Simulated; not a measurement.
# TiP (F-43m): convergence with wavefunction cutoff

Aim: find how far wavefunction cutoff must go before the results for TiP settle, at LDA. This setting moves, with any that are tied to it; all else stays.

Program: an electronic-structure code. These are calculated values, not measurements. Logs are shortened: lines on timing, memory, paths and dates and some standing lists are left out, and cuts for length are marked.

## (1) The crystal as given

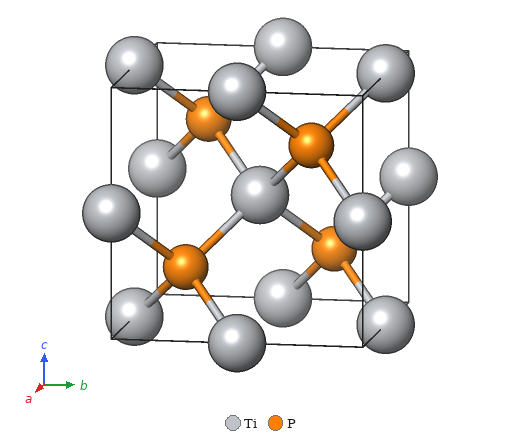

The structure, seen slightly off an axis (titanium light grey, phosphorus orange).

The cell was built by a generator and needn't be a form met in nature.

## (2) With wavefunction cutoff 200 eV

Input file input.yaml:

```yaml
crystal:
  lattice:
    - [0.0, 2.7753, 2.7753]
    - [2.7753, 0.0, 2.7753]
    - [2.7753, 2.7753, 0.0]
  atoms:
    - { symbol: Ti, position: [0.5, 0.5, 0.5] }
    - { symbol: P, position: [0.25, 0.25, 0.25] }
hamiltonian:
  xc: lda
  pseudopotentials: { kind: paw }
kpoints:
  mp_grid: { grid: [7, 7, 7] }
scf:
  occupations: { method: cold, width: 0.1 }
output:
  forces: true
  stress: true
  eigenvalues: true
basis:
  ecutwfc: "200 eV"
```

Potentials or basis: built-in PAW.

The run is started by

```console
$ dft run input.yaml --threads 2 --pin off --max-ram 5632MiB --backend cpu --events-out ev --progress --plain --runs-dir out
```

Run time: 0.5 s. Hardware: 2 threads of Arm Neoverse V1, shared host; peak memory 0.25 GiB.

Results:

| Quantity | Value |
| --- | --- |
| Free energy | -3171.0686 eV |
| Pressure | -5.4 GPa |
| Band gap on the k mesh | none (metal or under the smearing width) |

## (3) With wavefunction cutoff 250 eV

input.yaml: that of step 2 with these lines changed.

```diff
@@ -20,2 +20,2 @@
 basis:
-  ecutwfc: "200 eV"
+  ecutwfc: "250 eV"
```

Potentials or basis: built-in PAW.

The run is started by

```console
$ dft run input.yaml --threads 2 --pin off --max-ram 5632MiB --backend cpu --events-out ev --progress --plain --runs-dir out
```

It took 0.6 s on 2 threads of Arm Neoverse V1, shared host; peak memory 0.26 GiB.

Results:

```
Free energy            : -3175.8469 eV
Pressure               : -5.7 GPa
Band gap on the k mesh : none (metal or under the smearing width)
```

## (4) With wavefunction cutoff 300 eV

input.yaml: that of step 3 with these lines changed.

```diff
@@ -20,2 +20,2 @@
 basis:
-  ecutwfc: "250 eV"
+  ecutwfc: "300 eV"
```

The run is started by

```console
$ dft run input.yaml --threads 2 --pin off --max-ram 5632MiB --backend cpu --events-out ev --progress --plain --runs-dir out
```

It took 0.62 s on 2 threads of Arm Neoverse V1, shared host; peak memory 0.26 GiB.

Results:

- Free energy: -3176.9505 eV
- Pressure: -4.9 GPa
- Band gap on the k mesh: none (metal or under the smearing width)

## (5) With wavefunction cutoff 350 eV

input.yaml: that of step 4 with these lines changed.

```diff
@@ -20,2 +20,2 @@
 basis:
-  ecutwfc: "300 eV"
+  ecutwfc: "350 eV"
```

The run is started by

```console
$ dft run input.yaml --threads 2 --pin off --max-ram 5632MiB --backend cpu --events-out ev --progress --plain --runs-dir out
```

Run time: 0.63 s. Hardware: 2 threads of Arm Neoverse V1, shared host; peak memory 0.27 GiB.

What came out:

| Quantity | Value |
| --- | --- |
| Free energy | -3177.1299 eV |
| Pressure | -5.2 GPa |
| Band gap on the k mesh | none (metal or under the smearing width) |

## (6) With wavefunction cutoff 400 eV

input.yaml: that of step 5 with these lines changed.

```diff
@@ -20,2 +20,2 @@
 basis:
-  ecutwfc: "350 eV"
+  ecutwfc: "400 eV"
```

Potentials or basis: built-in PAW.

The run is started by

```console
$ dft run input.yaml --threads 2 --pin off --max-ram 5632MiB --backend cpu --events-out ev --progress --plain --runs-dir out
```

Run time: 0.78 s. Hardware: 2 threads of Arm Neoverse V1, shared host; peak memory 0.27 GiB.

Results (log left out):

- Free energy: -3177.1510 eV
- Pressure: -5.2 GPa
- Band gap on the k mesh: none (metal or under the smearing width)

## (7) With wavefunction cutoff 450 eV

input.yaml: that of step 6 with these lines changed.

```diff
@@ -20,2 +20,2 @@
 basis:
-  ecutwfc: "400 eV"
+  ecutwfc: "450 eV"
```

The run is started by

```console
$ dft run input.yaml --threads 2 --pin off --max-ram 5632MiB --backend cpu --events-out ev --progress --plain --runs-dir out
```

Run time: 0.84 s. Hardware: 2 threads of Arm Neoverse V1, shared host; peak memory 0.28 GiB.

Results (log left out):

| Property | Result |
| --- | --- |
| Free energy | -3177.1527 eV |
| Pressure | -5.2 GPa |
| Band gap on the k mesh | none (metal or under the smearing width) |

## (8) With wavefunction cutoff 500 eV

input.yaml: that of step 7 with these lines changed.

```diff
@@ -20,2 +20,2 @@
 basis:
-  ecutwfc: "450 eV"
+  ecutwfc: "500 eV"
```

The run is started by

```console
$ dft run input.yaml --threads 2 --pin off --max-ram 5632MiB --backend cpu --events-out ev --progress --plain --runs-dir out
```

It took 0.9 s on 2 threads of Arm Neoverse V1, shared host; peak memory 0.29 GiB.

It converged, with:

| Quantity | Value |
| --- | --- |
| Free energy | -3177.1531 eV |
| Pressure | -5.2 GPa |
| Band gap on the k mesh | none (metal or under the smearing width) |

## (9) With wavefunction cutoff 600 eV

input.yaml: that of step 8 with these lines changed.

```diff
@@ -20,2 +20,2 @@
 basis:
-  ecutwfc: "500 eV"
+  ecutwfc: "600 eV"
```

Potentials or basis: built-in PAW.

The run is started by

```console
$ dft run input.yaml --threads 2 --pin off --max-ram 5632MiB --backend cpu --events-out ev --progress --plain --runs-dir out
```

Wall time 1.2 s (2 threads of Arm Neoverse V1, shared host); peak memory 0.3 GiB.

Results (log left out):

* Free energy: -3177.1538 eV
* Pressure: -5.2 GPa
* Band gap on the k mesh: none (metal or under the smearing width)

## (10) With wavefunction cutoff 800 eV

input.yaml: that of step 9 with these lines changed.

```diff
@@ -20,2 +20,2 @@
 basis:
-  ecutwfc: "600 eV"
+  ecutwfc: "800 eV"
```

Potentials or basis: built-in PAW.

The run is started by

```console
$ dft run input.yaml --threads 2 --pin off --max-ram 5632MiB --backend cpu --events-out ev --progress --plain --runs-dir out
```

What it wrote:

```text
Warning: RAYON_NUM_THREADS=2 ignored (pool sized by the plan → 2); use --threads N
Engine: dft, aarch64-unknown-linux-gnu
Pseudopotentials: kind: paw
Pseudopotential: Ti, paw, valence charge 12, recommended cutoff 420 eV (normal), Ti.paw
Pseudopotential: P, paw, valence charge 5, recommended cutoff 420 eV (normal), P.paw
Functional definition: SPW92
  exchange = slater_x
  correlation = pw_c
Crystal: 2 atoms, lattice volume = 42.752 Å³
Basis set: ecut = 800 eV, 2133 PW (Γ)
Bands: 13, of which v1, the nominal top of the filled ones, is band 9 counted from 1 (8 counted from 0)
Symmetry: 24 space group operations
Space group: F-43m (ITA 216), of the structure as read, at distance tolerance 3.5e-5 Å
k-points: 20 of 343 (time reversal used)
Non-local potential: Ti, projectors of the file, l = 0: 3, l = 1: 2, l = 2: 3, l = 3: 1
Non-local potential: P, projectors of the file, l = 0: 2, l = 1: 2, l = 2: 2
PAW form: soft (Blöchl's): semilocal exchange-correlation on the pseudo side does not see the compensation charge
PAW frozen core: Ti, regenerated for the run's functional, and the local potential with it (the file was generated under x = pbe(κ = 0.804, μ = 0.2195149727645171), c = pbe(β = 0.06672455060314922))
PAW frozen core: P, regenerated for the run's functional, and the local potential with it (the file was generated under x = pbe(κ = 0.804, μ = 0.2195149727645171), c = pbe(β = 0.06672455060314922))
PAW one-centre angular grid: Ti, 590 points (default); XC on 64 Gauss nodes
PAW one-centre angular grid: P, 110 points (default); XC on 64 Gauss nodes
Initial density: superposition of atomic densities (neutral atoms: chi_scale 0, normalization atom), corrected by the library's trained network
Initial wavefunctions: pseudopotential atomic-orbital guess
Functional: x = slater, c = lda
SCF iter   1: F=—  HF=-3177.155658 eV  |F-HF|=—  |Δ(HF+E_count)|=         —  Δρ=4.70e-3  dr2=5.86e-3  ethr=1.77e-3  ⟨swp⟩=5.8  Hψ=1558  notcnv=0
preconditioner: auto → Kerker (q_TF=auto, 2.340 Å⁻¹)  [metal: Δε(μ)=0.005 eV  Ē_g=5.807 eV  σ=0.100 eV  W_gap=0.03  n_scr=14 (ndim 8)  ℏωp=17.0 eV  f_vac=0.000  D(μ)=3.65/eV (n_scr^D=58)]
SCF iter   2: F=—  HF=-3177.154760 eV  |F-HF|=—  |Δ(HF+E_count)|=   8.98e-4  S|Δr|=    0.00e0  Δρ=2.82e-3  dr2=2.69e-3  ethr=3.45e-5  ⟨swp⟩=1.9  Hψ=462  notcnv=0
SCF iter   3: F=—  HF=-3177.154172 eV  |F-HF|=—  |Δ(HF+E_count)|=   5.88e-4  S|Δr|=    0.00e0  Δρ=3.70e-4  dr2=8.40e-5  ethr=1.58e-5  ⟨swp⟩=1.7  Hψ=296  notcnv=0
SCF iter   4: F=—  HF=-3177.154157 eV  |F-HF|=—  |Δ(HF+E_count)|=   1.44e-5  S|Δr|=    0.00e0  Δρ=9.17e-5  dr2=4.73e-6  ethr=4.94e-7  ⟨swp⟩=2.0  Hψ=348  notcnv=0
SCF iter   5: F=—  HF=-3177.154158 eV  |F-HF|=—  |Δ(HF+E_count)|=   1.04e-7  S|Δr|=    0.00e0  Δρ=2.95e-5  dr2=6.27e-7  ethr=2.78e-8  ⟨swp⟩=1.9  Hψ=317  notcnv=0
SCF iter   6: F=-3177.154158 eV  HF=-3177.154158 eV  |F-HF|=1.56e-10  |Δ(HF+E_count)|=   2.36e-8  S|Δr|=    0.00e0  Δρ=4.93e-6  dr2=1.12e-8  ethr=5.88e-10  ⟨swp⟩=6.8  Hψ=1291  notcnv=0
SCF 1 converged in 6 iterations: F = -3177.154158 eV  dr2 = 1.12e-8
SCF converged after 6 iterations
Stability not checked: this state was not tested for a lower state beside it, because cold or Methfessel-Paxton smearing, or corrected tetrahedra, fill the levels in a way that the test cannot read (fill_not_monotonic; see scf.lower_state_search)
Free energy (F): -3177.154158 eV
Harris-Foulkes:  -3177.154158 eV  (|F-HF|=1.56e-10)
Internal energy: -3177.147266 eV  (E = F + TS)
E sigma→0 (E₀):  -3177.151860 eV
Entropy (-TS):   -0.006891 eV (-3.446 meV/atom)
Fermi energy:    7.705522 eV
--- Per-component energies (eV) ---
  E_band       = -220.179097
  E_kinetic    = 341.634458
  E_local      = -1233.745375  (includes V_loc(G=0)·N_el)
  E_nonlocal   = 47.946780
  E_hartree    = 492.581903
  E_xc         = -157.057856
  E_vxc        = -181.453679  (∫ρ·V_xc dr)
  E_paw        = -1539.058497  (= ΣΔE_a)
  E_vpaw       = -179.723708  (= ΣTr[D̂ρ^β])
  E_aug_tail   = 0.000002  (compensation charges beyond the density's cutoff)
  E_ewald      = -1129.891983
  E_core_change = 0.443302  (= ΣΔE_core)
  E_smearing   = -0.006891  (= −TS)
  E_closure    = 0.000000  (closes the sum)
  Σ components = -3177.154158   (vs F -3177.154158, Δ=0.00e0)
--- Forces (eV/Å), atoms counted from 1 ---
  atom   1  Ti    -0.00000000     0.00000000    -0.00000000
  atom   2  P     -0.00000000     0.00000000     0.00000000
  max |Σ_I F_I| component: 3.24e-16 eV/Å
--- Stress (GPa, compression-positive) ---
       -5.177151      -0.000000      -0.000000
       -0.000000      -5.177151      -0.000000
       -0.000000       0.000000      -5.177151
  P = ⅓ Tr σ = -5.1772 GPa (-51.772 kbar)
--- Band table (eV; the first three rows and the last of 20) ---
  k-point 0: bands = ["-49.1149", "-25.6753", "-25.6753", "-25.6753", "-3.2851", "5.0674", "5.0674", "5.0674", "8.1315", "8.1315", "11.2541", "12.5502", "12.5502"]
  k-point 1: bands = ["-49.1144", "-25.6830", "-25.6765", "-25.6765", "-3.1022", "4.7298", "5.1406", "5.1406", "8.0811", "8.0811", "11.1745", "12.2802", "12.2802"]
  k-point 2: bands = ["-49.1133", "-25.7000", "-25.6790", "-25.6790", "-2.6495", "4.0837", "5.2784", "5.2784", "8.1103", "8.1103", "9.7885", "11.5875", "11.5875"]
  k-point 19: bands = ["-49.1116", "-25.7074", "-25.6984", "-25.6885", "-1.8187", "4.1401", "4.7141", "5.7424", "7.1827", "8.1286", "8.7474", "9.4986", "10.2288"]
```

It took 1.6 s on 2 threads of Arm Neoverse V1, shared host; peak memory 0.34 GiB.

Results:

```yaml
Free_energy: -3177.1542 eV
Pressure: -5.2 GPa
Band_gap_on_the_k_mesh: none (metal or under the smearing width)
```

## (11) The series at a glance

```
wavefunction cutoff  energy less the tightest run, at zero smearing (meV/atom)  pressure (GPa)  SCF cycles  CPU time (s)  peak memory (GiB)
             200 eV                                                    3042.91           -5.44           7          0.84               0.25
             250 eV                                                     653.56           -5.72           7             1               0.26
             300 eV                                                     101.83           -4.88           6           1.1               0.26
             350 eV                                                      12.11           -5.18           6           1.1               0.27
             400 eV                                                       1.57           -5.17           6           1.4               0.27
             450 eV                                                       0.75           -5.17           6           1.5               0.28
             500 eV                                                       0.51           -5.17           6           1.6               0.29
             600 eV                                                       0.18           -5.18           6           2.2                0.3
             800 eV                                                       0.00           -5.18           6             3               0.34
```

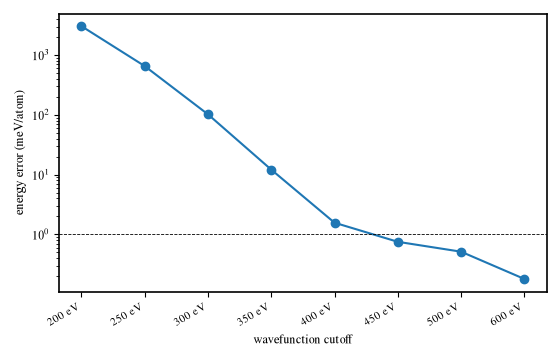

Size of the energy error against the tightest run, which is left out; errors under 0.01 meV/atom are drawn at 0.01, and the dashed line marks 1 meV/atom.

Against the tightest run, the energy stays within 1 meV/atom from 450 eV on; the pressure stays within 0.1 GPa from 350 eV on. The tightest run that finished is the yardstick and may itself not be fully converged.

Caveats: the PAW data sets come from PBE, with cores solved anew for the run's functional, which leaves a small shift of forces and pressure.
